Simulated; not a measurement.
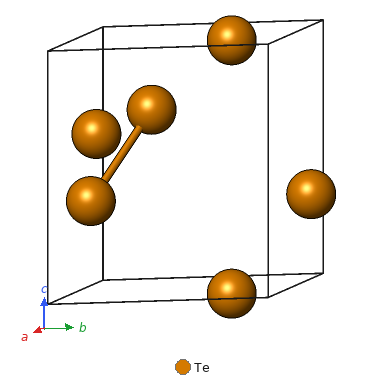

System: Te, space group P3_121 (No. 152). The picture shows the conventional cell.

Starting cell:
```cif
data_structure
_symmetry_space_group_name_H-M 'P 1'
_symmetry_Int_Tables_number 1
_cell_length_a 5.3122
_cell_length_b 5.3122
_cell_length_c 5.9038
_cell_angle_alpha 90.000
_cell_angle_beta 90.000
_cell_angle_gamma 120.000
_cell_volume 144.28
loop_
_atom_site_label
_atom_site_type_symbol
_atom_site_fract_x
_atom_site_fract_y
_atom_site_fract_z
_atom_site_occupancy
Te1 Te 0.22047 0.00000 0.33333 1
Te2 Te 0.00000 0.22047 0.66667 1
Te3 Te 0.77953 0.77953 0.00000 1
```

Calculation: plane-wave DFT, scalar-relativistic PAW made under PBE with cores redone for the functional, no dispersion; the given relaxed cell is scaled uniformly, energy at zero smearing counts from the unscaled cell, pressure at the given Fermi-Dirac smearing is positive in compression. Level: BLYP, no spin polarisation.

```tsv
setting	value
wave cutoff	420 eV
smearing width	0.05 eV
k mesh	7×7×5
```

V(given) is 48.09 Å³/atom.

What does the calculation give for the energy change per atom and pressure against V/V(given)? The V/V(given) takes the values 0.88, 0.92, 0.96, 1.00, 1.04, 1.08, 1.12.

A third-order Birch–Murnaghan fit gives V0 = 48.13 Å³/atom, B0 = 25.3 GPa and B′ = 4.7. The energy change per atom is 70.64 meV at V/V(given) 0.88 and 43.68 meV at 1.12; the lowest computed point is at V/V(given) 1.00 (0.00 meV), in a single well. The pressure falls from 4.40 GPa at V/V(given) 0.88 to −2.19 GPa at 1.12, and changes sign near 1.00.

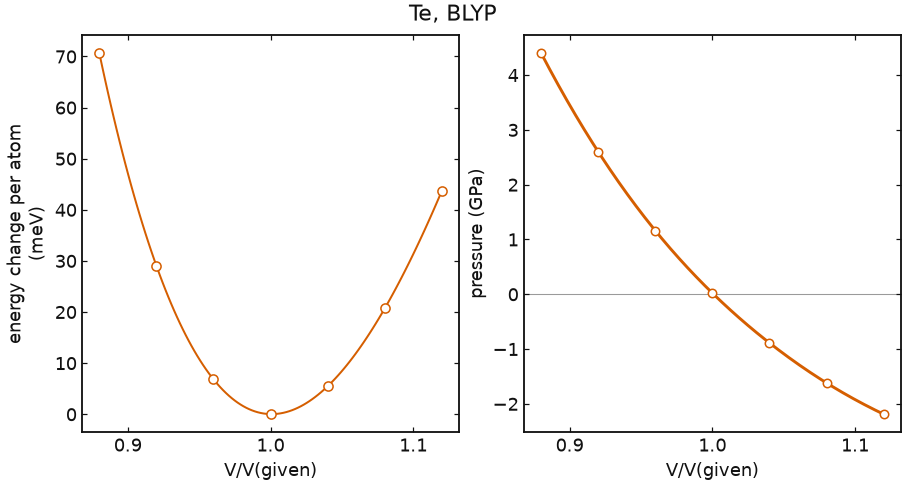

Caveats: bonds stretch with the cell, so the curve is stiffer than the relaxed crystal; no dispersion: the cell expands far past the measured one.

Run times: 7 timed runs behind this (BLYP equation of state; inputs of 3 atoms) needed 2.3 to 2.6 s of wall time each (median 2.5 s), on 4 threads (processor not recorded). The program was a development build.
